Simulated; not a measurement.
System ZnSnN2 (space group I-42d, No. 122); source of the atomic positions: coordinates from a relaxation with DFT, r2SCAN, plane waves, PAW; the starting structure was generated, so it need not be a known form of this composition.

```cif
data_structure
_symmetry_space_group_name_H-M 'I-42d'
_symmetry_Int_Tables_number 122
_cell_length_a 4.7458
_cell_length_b 4.7458
_cell_length_c 9.5748
_cell_angle_alpha 90.000
_cell_angle_beta 90.000
_cell_angle_gamma 90.000
_cell_volume 215.65
loop_
_atom_site_label
_atom_site_type_symbol
_atom_site_symmetry_multiplicity
_atom_site_Wyckoff_symbol
_atom_site_fract_x
_atom_site_fract_y
_atom_site_fract_z
_atom_site_occupancy
Zn1 Zn 4 a 0.00000 0.00000 0.00000 1
N1 N 8 d 0.24681 0.25000 0.12500 1
Sn1 Sn 4 b 0.50000 0.50000 0.00000 1
```

Describe how the polyhedra about Sn are linked (bonds: N–Sn below 2.3 Å).

Sn: SnN4 tetrahedron, sharing corners with four neighbours.

They form a three-dimensional framework of corner-sharing tetrahedra.

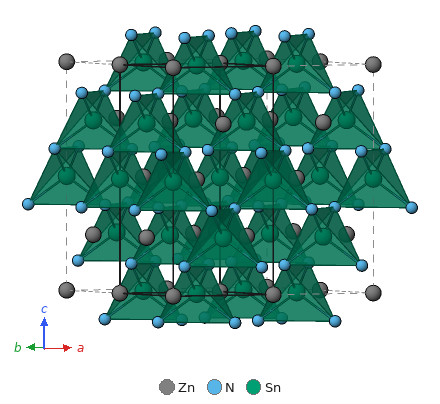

Polyhedra are drawn about Sn (bonds: N–Sn below 2.3 Å); other atoms are plain spheres.

Timing: the r2SCAN relaxation behind this (8 atoms in its input) took 1.7 min of wall time on 2 threads (processor not recorded). Command: `dft run input.yaml --threads 2 --pin off --max-ram 29491MiB --backend cpu --events-out ev --progress --plain --runs-dir out`. The program was a development build.
